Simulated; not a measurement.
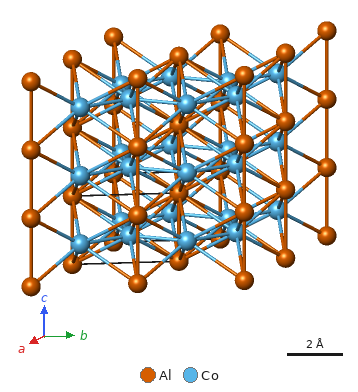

Starting structure of solid AlCo₂ (a generated structure, set up in P6/mmm) (coarse preliminary run). Style: ball-and-stick. Shown: the cell of the calculation, repeated 2 × 2 × 3 with one cell outlined, slightly off an axis.

Computed with DFT PBE, scalar-relativistic, plane waves, PAW.

Input
```yaml
crystal:
  lattice:
    - [3.9470089128, 0.0, 0.0]
    - [-1.9735044564, 3.4182099874, 0.0]
    - [0.0, 0.0, 2.573245059]
  atoms:
    - { symbol: Al, position: [0.0, 0.0, 0.0] }
    - { symbol: Co, position: [0.3333333333, 0.6666666667, 0.5] }
    - { symbol: Co, position: [0.6666666667, 0.3333333333, 0.5] }
basis:
  ecutwfc: 420
kpoints:
  mp_grid: { grid: [6, 6, 6] }
hamiltonian:
  xc: pbe
scf:
  occupations: { method: gaussian, width: 0.1 }
  lower_state_search: "off"
output:
  forces: true
  stress: true
  eigenvalues: true
relax:
  adjacent_minimum: "off"
  f_tol: 0.04
  max_steps: 70
  cell: { stress_tol: 0.4 }
```

Launched with:
```bash
dft run input.yaml --threads 1 --pin off --max-ram 2560MiB --backend cpu --events-out ev --progress --plain --runs-dir out
```

**What does the optimiser find from here?**

No atom moves by more than 0.005 Å relative to the cell. The volume changes by +0.8 %, with a = b unchanged at 3.947 Å, c 2.573 → 2.594 Å (+0.8 %). Some distances before and after: Al1–Al1 2.573 → 2.594 Å, Al1–Co2 2.617 → 2.622 Å. The space group stays P6/mmm (No. 191). After 2 accepted moves (3 points after the start) the energy has fallen by 2.5 meV per cell of the calculation. All forces vanish by symmetry, so only the cell relaxes. Pressure: 1.34 GPa at the start and 0.02 GPa at the end. At 1 point the geometry stayed and the basis and grid were re-selected for the new cell (energy shift of 0.2 meV per cell of the calculation at most each time).

Final geometry:

```xyz
3
Lattice="3.9467 0.0000 0.0000 -1.9734 3.4180 0.0000 0.0000 0.0000 2.5941" Properties=species:S:1:pos:R:3 pbc="T T T"
Al    0.0000    0.0000    0.0000
Co    0.0000    2.2786    1.2971
Co    1.9734    1.1393    1.2971
```

Limits of the set-up: the k-point mesh may be coarse for a cell with partly filled bands.

The PBE cell relaxation behind this (3 atoms in its input) took 5 s of wall time on one thread of Arm Neoverse V2, with a peak memory of 0.3 GiB. The host was shared, so the time is rough. The program was a development build.
